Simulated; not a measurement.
## Run report: SnS₂, single-point calculation

SnS₂ (R3m, 3 atoms in the cell), computed with DFT, PBE, plane waves, PAW, no spin polarisation.

The structure was built on a prototype by a generator. The geometry comes from this level: r2scan-rvv10. Figures and captions count atoms from 1; the log counts them from 0 in places.

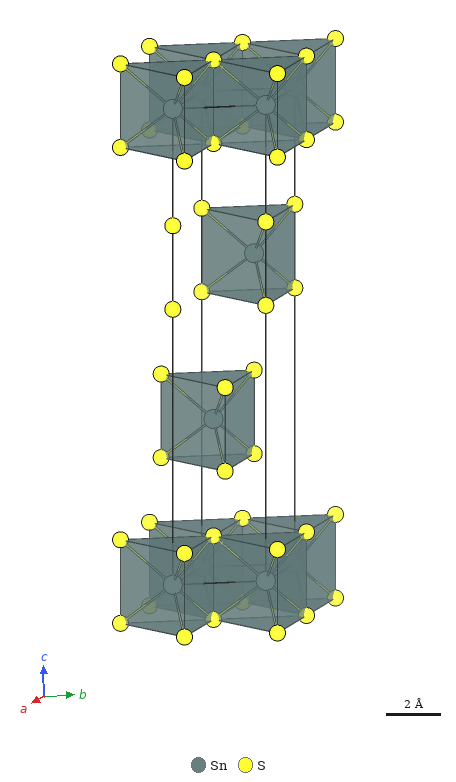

The structure (polyhedral view of the cell 3 times as large as that of the calculation, set on its symmetry axes, seen slightly off an axis; polyhedra are completed across the faces of the cell).

Summary:

```json
{"quantity": "outcome", "value": "converged"}
{"quantity": "space group (tolerance 0.01 Å)", "value": "R3m (160)"}
{"quantity": "electrons treated", "value": "26"}
{"quantity": "free energy", "value": "−7828.5854 eV"}
{"quantity": "Fermi energy", "value": "7.182 eV"}
{"quantity": "gap on the k-point mesh", "value": "0.55 eV"}
{"quantity": "pressure", "value": "2.98 GPa"}
{"quantity": "largest force (length of the vector)", "value": "0.219 eV/Å"}
{"quantity": "hardware", "value": "4 threads of an Arm (aarch64) CPU, shared host"}
{"quantity": "wall time", "value": "2 s (CPU time 6.5 s)"}
{"quantity": "peak memory", "value": "0.38 GiB"}
```

The input:
```yaml
crystal:
  lattice:
    - [1.7895413988, 1.0331922083, 6.0811431723]
    - [-1.7895413988, 1.0331922083, 6.0811431723]
    - [0.0, -2.0663844167, 6.0811431723]
  atoms:
    - { symbol: Sn, position: [1.6245e-06, 1.6245e-06, 1.6245e-06] }
    - { symbol: S, position: [0.4211326501, 0.4211326501, 0.4211326501] }
    - { symbol: S, position: [0.2455323921, 0.2455323921, 0.2455323921] }
kpoints:
  mp_grid: { grid: [6, 6, 6] }
hamiltonian:
  xc: pbe
scf:
  occupations: { method: fixed }
  n_extra_bands: 4
output:
  forces: true
  stress: true
  eigenvalues: true
  write_density: true
  write_potential: true
  elf: true
  volumetric_format: npy
```

Command:
```bash
dft run input.yaml --threads 4 --pin off --max-ram 3686MiB --backend cpu --events-out ev --progress --plain --runs-dir out
```

Output:
```
basis.fft_grid_basis auto: the FFT boxes are laid along the combinations [[1, -1, 0], [0, 1, 0], [0, -1, 1]] of the cell's own vectors, 3.579, 6.423 and 3.579 Å long. The dense box has 24×45×24 points. Along the cell's own vectors, as sized, it would have 45×45×45, 3.52 times as many. Of the 6 symmetry operations that the crystal satisfies within crystal.symmetry.tolerance (time reversal apart; of a slab, those that keep its plane) the dense box along the cell's own vectors carries 6, and the one as laid loses 4 of those. basis.fft_grid_basis: typed keeps the cell's own vectors: state it where this run's energies or levels are differenced outside the engine with another run's, or held beside a run that keeps those vectors. Those combinations have planes normal to reciprocal vector 3, as the cell's own vectors have. Each planar average written beside output.write_density, output.write_potential has a row for each plane of the box: 24. The volumetric files lie along those combinations, not along the cell's own vectors: a cube or XSF file states them, and fields.json those of NumPy files.
scf.n_extra_bands = 4 over 13 filled bands (N_el = 26.0): the run solves 17 bands
Engine: dft, aarch64-unknown-linux-gnu
Pseudopotentials: kind: paw
Pseudopotential: Sn, paw, valence charge 14, recommended cutoff 420 eV (normal), Sn.paw
Pseudopotential: S, paw, valence charge 6, recommended cutoff 420 eV (normal), S.paw
Functional definition: PBE
  parameter kappa = 0.804
  parameter beta = 0.06672455060314922
  exchange = pbe_x(kappa = kappa, mu = beta*pi^2/3)
  correlation = pbe_c(beta = beta)
Crystal: 3 atoms, lattice volume = 67.462 Å³
Basis set: ecut = 420 eV, 1293 PW (Γ), FFT grids on a1−a2, a2, −a2+a3, exchange–correlation on 48×90×48 points (8 copies of the dense FFT grid, shifted against one another)
Bands: 17, of which v1, the nominal top of the filled ones, is band 13 counted from 1 (12 counted from 0)
Symmetry: 6 space group operations
Space group: R3m (ITA 160), of the structure as read, at distance tolerance 4.1e-5 Å
k-points: 32 of 216 (time reversal used)
Non-local potential: Sn, projectors of the file, l = 0: 2, l = 1: 2, l = 2: 2, l = 3: 2
Non-local potential: S, projectors of the file, l = 0: 2, l = 1: 2, l = 2: 2
PAW form: soft (Blöchl's): semilocal exchange-correlation on the pseudo side does not see the compensation charge
PAW one-centre angular grid: Sn, 590 points (default); XC on 64 Gauss nodes
PAW one-centre angular grid: S, 110 points (default); XC on 64 Gauss nodes
Initial density: superposition of atomic densities (neutral atoms: chi_scale 0, normalization atom), corrected by the library's trained network
Initial wavefunctions: pseudopotential atomic-orbital guess
Functional: x = pbe(κ = 0.804, μ = 0.2195149727645171), c = pbe(β = 0.06672455060314922)
SCF iter   1: F=—  HF=-7828.585591 eV  |F-HF|=—  |Δ(HF+E_count)|=         —  Δρ=2.75e-3  dr2=5.87e-3  ethr=1.77e-3  ⟨swp⟩=5.0  Hψ=2556  notcnv=0  defer=61
preconditioner: auto → none  [insulator: Δε(μ)=0.557 eV  Ē_g=15.579 eV  n_scr=16 (ndim 8)  ℏωp=23.1 eV  f_vac=0.016  ε∞_Penn≈3.2]
SCF iter   2: F=—  HF=-7828.585285 eV  |F-HF|=—  |Δ(HF+E_count)|=   3.06e-4  Δρ=1.32e-3  dr2=2.31e-3  ethr=2.26e-5  ⟨swp⟩=3.2  Hψ=1155  notcnv=0  defer=64
SCF iter   3: F=—  HF=-7828.585158 eV  |F-HF|=—  |Δ(HF+E_count)|=   1.28e-4  Δρ=7.23e-4  dr2=3.34e-4  ethr=8.90e-6  ⟨swp⟩=2.1  Hψ=780  notcnv=0  defer=64
SCF iter   4: F=—  HF=-7828.585349 eV  |F-HF|=—  |Δ(HF+E_count)|=   1.91e-4  Δρ=3.48e-4  dr2=4.29e-5  ethr=1.28e-6  ⟨swp⟩=2.0  Hψ=777  notcnv=0  defer=64
SCF iter   5: F=—  HF=-7828.585440 eV  |F-HF|=—  |Δ(HF+E_count)|=   9.17e-5  Δρ=7.42e-5  dr2=4.25e-6  ethr=1.65e-7  ⟨swp⟩=2.0  Hψ=834  notcnv=0
SCF iter   6: F=—  HF=-7828.585443 eV  |F-HF|=—  |Δ(HF+E_count)|=   2.61e-6  Δρ=2.61e-5  dr2=7.89e-7  ethr=1.63e-8  ⟨swp⟩=2.0  Hψ=735  notcnv=0  defer=6
SCF iter   7: F=-7828.585443 eV  HF=-7828.585443 eV  |F-HF|=4.06e-9  |Δ(HF+E_count)|=   3.75e-8  Δρ=5.50e-6  dr2=2.80e-8  ethr=3.85e-10  ⟨swp⟩=9.4  Hψ=4520  notcnv=0
SCF 1 converged in 7 iterations: F = -7828.585443 eV  dr2 = 2.80e-8
  greatest PAW one-centre occupation: 0.993 electrons in one spin orbital (limit 2), on the Sn atom at site 0 (counted from 0), in its partial waves of l = 2
```

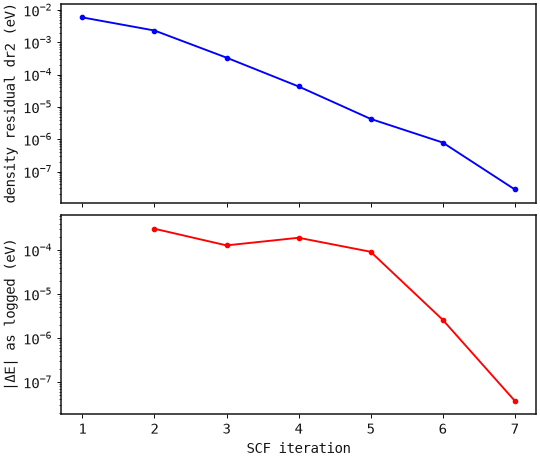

Convergence of the self-consistent field: density residual dr2 and size of the energy change against the SCF iteration. The residual falls at every step.

```
SCF converged after 7 iterations
Free energy (F): -7828.585443 eV
Harris-Foulkes:  -7828.585443 eV  (|F-HF|=4.06e-9)
Internal energy: -7828.585443 eV  (E = F + TS)
E sigma→0 (E₀):  -7828.585443 eV
Fermi energy:    7.181596 eV
--- Per-component energies (eV) ---
  E_band       = -114.946501
  E_kinetic    = 400.420742
  E_local      = -1555.200667  (includes V_loc(G=0)·N_el)
  E_nonlocal   = 26.973824
  E_hartree    = 827.648120
  E_xc         = -574.697933
  E_vxc        = -268.668052  (∫ρ·V_xc dr)
  E_paw        = -5342.434898  (= ΣΔE_a)
  E_vpaw       = -373.769400  (= ΣTr[D̂ρ^β])
  E_aug_tail   = 0.000003  (compensation charges beyond the density's cutoff)
  E_ewald      = -1611.294634
  E_smearing   = -0.000000  (= −TS)
  E_closure    = 0.000000  (closes the sum)
  Σ components = -7828.585443   (vs F -7828.585443, Δ=0.00e0)
--- Forces (eV/Å), atoms counted from 1 ---
  atom   1  Sn    -0.00000000     0.00000000    -0.00184140
  atom   2  S      0.00000000    -0.00000000     0.21860522
  atom   3  S      0.00000000     0.00000000    -0.21684787
  max |Σ_I F_I| component: 8.40e-5 eV/Å
--- Stress (GPa, compression-positive) ---
        2.981466       0.000000      -0.000000
        0.000000       2.981466       0.000000
       -0.000000       0.000000       2.977745
  P = ⅓ Tr σ = 2.9802 GPa (29.802 kbar)
--- Band table (eV; the first three rows and the last of 32) ---
  k-point 0: bands = ["-14.4380", "-14.4380", "-14.3465", "-14.3244", "-14.3244", "-7.0718", "-5.0763", "0.4702", "6.2307", "6.2307", "6.5568", "6.8577", "6.8577", "7.7284", "12.0126", "12.1243", "12.1243"]
  k-point 1: bands = ["-14.4457", "-14.4153", "-14.3450", "-14.3324", "-14.3282", "-6.7511", "-4.8548", "0.6388", "4.2491", "5.3569", "5.7718", "6.6507", "6.9997", "8.8842", "11.1278", "12.6434", "12.7259"]
  k-point 2: bands = ["-14.4639", "-14.3853", "-14.3696", "-14.3357", "-14.3024", "-5.9245", "-4.3520", "0.3339", "2.7913", "3.7333", "5.0506", "6.2796", "6.9289", "8.3375", "10.0900", "12.2959", "13.1018"]
  k-point 31: bands = ["-14.4380", "-14.4380", "-14.3463", "-14.3244", "-14.3244", "-6.8744", "-5.5016", "1.5506", "4.5499", "6.1017", "6.1017", "7.0386", "7.0386", "8.8340", "11.6962", "12.0370", "12.0370"]
```

File rho_z.tsv:
```
# z_ang	rho[e/angstrom^3]
# format = dft-planar-average/11
# lattice	1.789541399	1.033192208	6.081143172
# lattice	-1.789541399	1.033192208	6.081143172
# lattice	0.000000000	-2.066384417	6.081143172
# sites	3
# site	50	0.000000000	-0.000000000	0.000029636
# site	16	0.000000000	-0.000000000	7.682903819
# site	16	0.000000000	-0.000000000	4.479352889
0.000000	7.042133e-1
0.267610	7.033976e-1
0.535220	6.463094e-1
0.802829	5.653351e-1
1.070439	4.915442e-1
1.338049	4.404386e-1
1.605659	4.114937e-1
1.873269	3.951604e-1
2.140879	3.806251e-1
2.408488	3.614013e-1
2.676098	3.369624e-1
2.943708	3.101343e-1
3.211318	2.829962e-1
3.478928	2.553047e-1
3.746537	2.264208e-1
4.014147	1.979749e-1
4.281757	1.745657e-1
4.549367	1.627861e-1
4.816977	1.705682e-1
5.084586	2.069458e-1
5.352196	2.797889e-1
5.619806	3.892443e-1
5.887416	5.193365e-1
6.155026	6.367012e-1
```

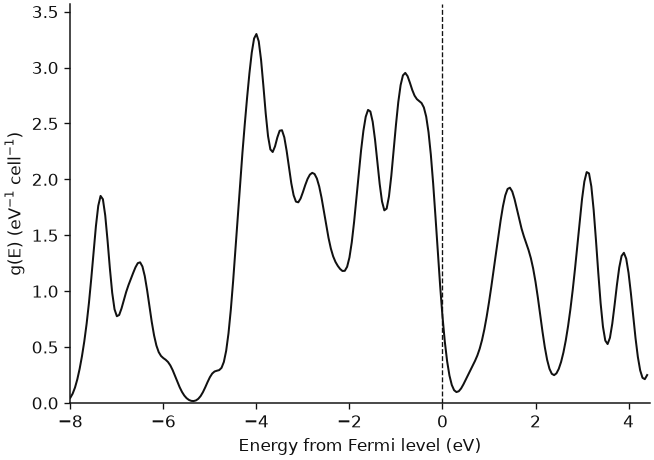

Density of states (the curve is built from the levels of the k mesh with Gaussians 0.4 eV wide, which also blur the band edges), with energies from the Fermi level. Small ripples come from the finite k-point mesh.

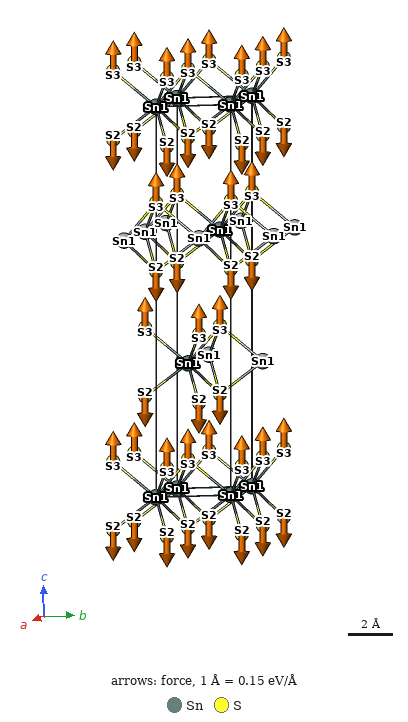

Forces on the atoms as orange arrows (ball-and-stick view of the cell 3 times as large as that of the calculation, set on its symmetry axes, seen slightly off an axis; neighbours outside the cell are drawn fainter; atoms are numbered from 1 in the order of the input); the smallest are left out. The largest act on S2, S3 (0.22 eV/Å). The geometry is not a stationary point of this energy.

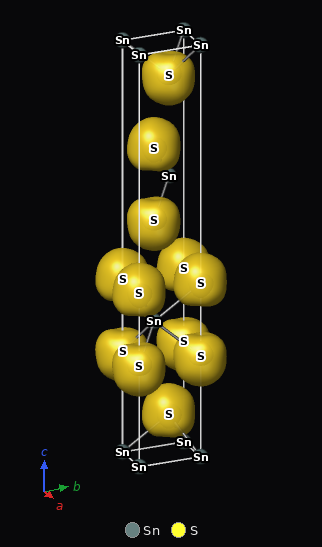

Isosurface of the ELF at 0.7 (yellow), seen slightly off an axis. Only the valence region is drawn (cores and ρ < 0.01 e/Å³ removed). Sticks mark near contacts. The outline is the cell set on symmetry axes. Values along some short contacts: Sn–S (2.61 Å): the ELF is about 0.55 at the midpoint. The fields are those of the smooth PAW valence density.

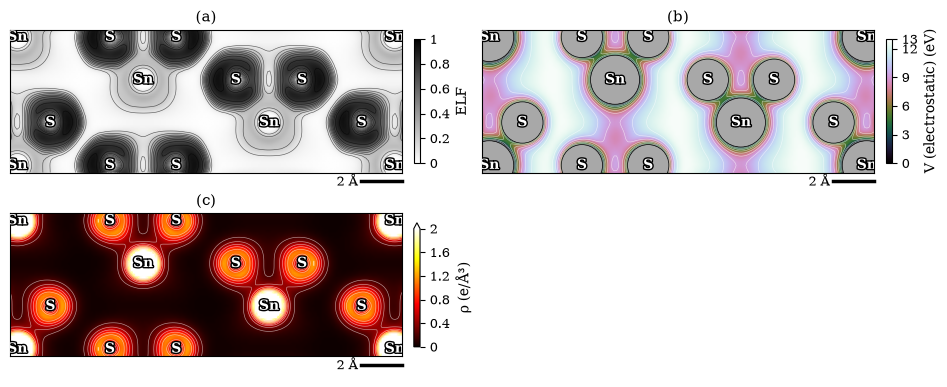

(a) electron localisation function; (b) electrostatic potential (local pseudopotential plus Hartree) felt by an electron; (c) valence electron density on the (110) plane of the conventional cell. Grey discs, where drawn, cover atomic cores. The section cuts through Sn and S sites. Sn–S (2.61 Å): the density is about 0.42 e/Å³ at the midpoint; the ELF is about 0.55 at the midpoint. Away from the nuclei the density in this plane falls to 0.01 e/Å³ at its lowest. Outside the cores the potential energy rises away from the atoms and is highest about 2.4 Å from the nearest atoms; outside the discs it spans about 12 eV, and its zero is arbitrary.
